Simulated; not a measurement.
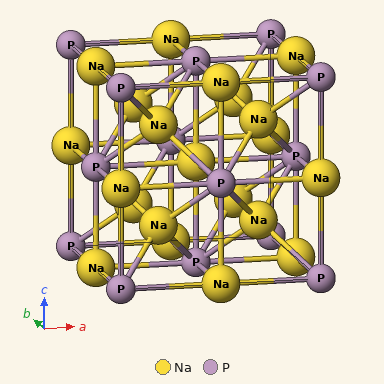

This ball-and-stick model is shown slightly off an axis. The conventional unit cell is drawn as a box.

Na3P, D0₃ (BiF₃ or Fe₃Al type), space group Fm-3m (No. 225), a = 6.916 Å, b = 6.916 Å, c = 6.916 Å, α = 90.00°, β = 90.00°, γ = 90.00°. The model was built from a structure type filled with these elements by a generator (whether the compound takes this form wasn't checked). Earlier steps of the study may have refined or changed the cell and positions. A calculation with the program used it as input.

This one geometry was computed with an electronic-structure code (DFT, plane waves, PAW) at six levels of theory: LDA, PBE0, PBE, Hartree-Fock, HSE06 and r2SCANh. It was relaxed beforehand with r2SCAN.

**Which level gives the highest pressure at this volume, and what does that say about its equilibrium volume?**

Highest: Hartree-Fock (1.7 GPa), which points to the largest equilibrium volume. Lowest, with the smallest volume: LDA (-1.5 GPa). Levels within 0.5 GPa of each other can't be told apart.

**How does the band gap change with the level of theory?**

LDA: a gap of 0.52 eV, direct; PBE: a gap of 0.69 eV, direct; HSE06: a gap of 1.37 eV, direct; r2SCANh: a gap of 1.72 eV, direct; PBE0: a gap of 2.00 eV, direct; Hartree-Fock: a gap of 6.83 eV, direct.

**Collect the results in a table.**

| level | cutoff (eV) | k-mesh of the run's cell | gap (eV) | pressure (GPa) |
| --- | --- | --- | --- | --- |
| LDA | 420 | 6×6×6 | 0.52 | -1.5 |
| PBE0 | 420 | 4×4×4 | 2.00 | 0.1 |
| PBE | 420 | 6×6×6 | 0.69 | 0.9 |
| Hartree-Fock | 420 | 4×4×4 | 6.83 | 1.7 |
| HSE06 | 420 | 4×4×4 | 1.37 | 0.1 |
| r2SCANh | 500 | 4×4×4 | 1.72 | -0.1 |

Gaps are taken on the k-mesh, the band path or extra points of each run.

Run times: 6 timed runs behind this (inputs of 4 atoms) took 2.2 to 70 s of wall time each (median 55 s), on 2 threads of Arm Neoverse N1. Of these: LDA single point, 2.2 s; PBE band structure, 4.2 s; PBE0 single point, 55 s; HSE06 single point, 56 s; r2SCANh single point, 70 s. Launch command: `dft run input.yaml --threads 2 --pin off --max-ram 2211MiB --backend cpu --events-out ev --progress --plain --runs-dir out`. This isn't a like-for-like benchmark. The hosts were shared, so the times are rough. The program was a development build.
